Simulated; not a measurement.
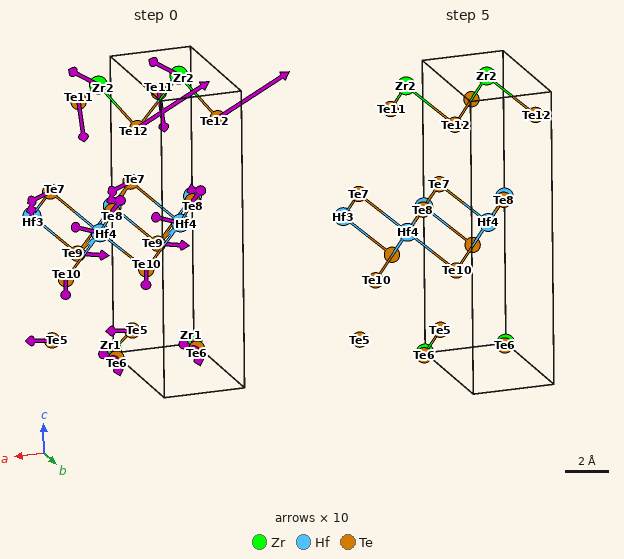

The structure of crystalline HfZrTe₄ (a generated structure, set up in P1) (coarse preliminary run) before (left) and after (right) a relaxation, at one scale. The purple arrows give the displacements (the part carried along by the change of the cell is left out), 10 times their true length.

A ball-and-stick model of the cell of the calculation, repeated 2 × 1 × 1 with one cell outlined, seen from a free direction.

Method: DFT PBE, scalar-relativistic, plane waves, PAW.

The input:
```yaml
crystal:
  lattice:
    - [3.9436741811, -0.0661185641, -0.0348691201]
    - [-0.1145208122, 6.9089942759, -0.1092930932]
    - [-0.1251003264, -0.2263859926, 14.4870206691]
  atoms:
    - { symbol: Zr, position: [0.0157640589, 0.0085954196, 0.0107261796] }
    - { symbol: Zr, position: [0.4522577273, 0.4836246821, -0.0090717796] }
    - { symbol: Hf, position: [0.001122533, 0.0087103278, 0.4964416937] }
    - { symbol: Hf, position: [0.487724262, 0.5419749793, 0.5028530469] }
    - { symbol: Te, position: [0.9806891793, 0.3500332444, 0.1281389155] }
    - { symbol: Te, position: [0.5046445545, 0.8661293234, 0.1291434657] }
    - { symbol: Te, position: [0.9852523514, 0.3529996553, 0.630280605] }
    - { symbol: Te, position: [0.491514305, 0.794442919, 0.6139614264] }
    - { symbol: Te, position: [0.5408827578, 0.1719095516, 0.3788315621] }
    - { symbol: Te, position: [-0.0192740127, 0.6389584018, 0.3778944902] }
    - { symbol: Te, position: [0.4817567, 0.1323454513, 0.8824987894] }
    - { symbol: Te, position: [0.0776655837, 0.6502760443, 0.8583016052] }
basis:
  ecutwfc: 420
kpoints:
  mp_grid: { grid: [6, 4, 2] }
hamiltonian:
  xc: pbe
scf:
  occupations: { method: gaussian, width: 0.2 }
  lower_state_search: "off"
output:
  forces: true
  stress: true
  eigenvalues: true
relax:
  adjacent_minimum: "off"
  f_tol: 0.025
  max_steps: 60
  cell: { stress_tol: 0.25 }
```

Command:
```bash
dft run input.yaml --threads 4 --pin off --max-ram 8192MiB --backend cpu --events-out ev --progress --plain --runs-dir out
```

Describe what moved and what it gained.

The run was cut off at its time limit before the relaxation converged, so the last structure is only a point on the way. Over 5 geometry steps the energy falls by 216 meV per atom. Largest force component: 6.3 eV/Å at the start, 0.074 eV/Å at the end. The pressure goes from 2.40 to −0.06 GPa. The atom that moves furthest relative to the cell is Te12 (0.42 Å roughly along [−3 1 1]). By element the largest moves are Te 0.42 Å, Hf 0.28 Å, Zr 0.25 Å. The drawn cell changes as follows: a 3.944 → 3.982 Å (+1.0 %), b 6.911 → 6.846 Å (−0.9 %), c 14.489 → 14.397 Å (−0.6 %), α 91.8° → 89.0°, β 91.0° → 90.2°, γ 91.9° → 90.1°; the volume changes by −0.5 %. Near-neighbour distances that change, for instance: Hf4–Te8 2.336 → 2.883 Å, Zr2–Te12 3.349 → 2.925 Å, Zr1–Te12 3.284 → 2.914 Å, Zr2–Te6 3.265 → 2.914 Å. Bond angles that change, for instance: Te5–Zr2–Te12 106.6° → 94.2°, Te11–Zr1–Te12 73.6° → 85.5°, Te8–Hf4–Te10 106.4° → 94.6°. The space group stays P1 (No. 1).

Limits of the set-up: without a dispersion correction the spacing of layers or molecules that only dispersion holds together is unreliable.

The PBE cell relaxation behind this (12 atoms in its input) was stopped at its time limit after 9.6 min of wall time on 4 threads of Arm Neoverse N1, with a peak memory of 1.7 GiB. The host was shared, so the time is rough. The program was a development build.
